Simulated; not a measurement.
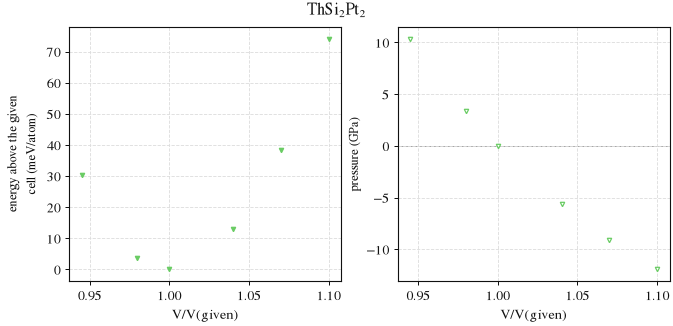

Plotted: energy above the given cell and pressure against V/V(given) for ThSi₂Pt₂, space group I4/mmm (No. 139) (cell built by us, not taken from a database).

Cell as given: a = 5.824 Å, b = 5.824 Å, c = 5.824 Å, α = 136.99°, β = 136.99°, γ = 62.45°; 5 atoms.

How it was computed, with an electronic-structure code: plane-wave density functional theory, PAW datasets, Gaussian smearing 0.05 eV: equation of state, the given cell scaled in volume with shape and atoms relaxed at each volume; third-order Birch-Murnaghan fit. Level: PBE, no spin polarisation.

```
    setting     value
    PAW set    soft_2
wave cutoff    420 eV
     k mesh  10×10×10
```

V(given) is 18.15 Å³/atom.

The points at V/V(given) 0.960 and 1.020 are left out of the plot. What values does the calculation give there?

```
V/V(given)  energy above the given cell (meV/atom)  pressure (GPa)
     0.960                                   15.58             7.2
     1.020                                    3.41            -3.0
```

Wall-clock times with 5 atoms in the input, where recorded: PBE fixed-volume relaxation (7 runs), 22 to 25 s each; PBE single point, 39 s. They ran on 4 threads of Arm Neoverse V1. The times give a sense of scale, and aren't a controlled comparison. The hosts were shared with other jobs. The program was a development build.
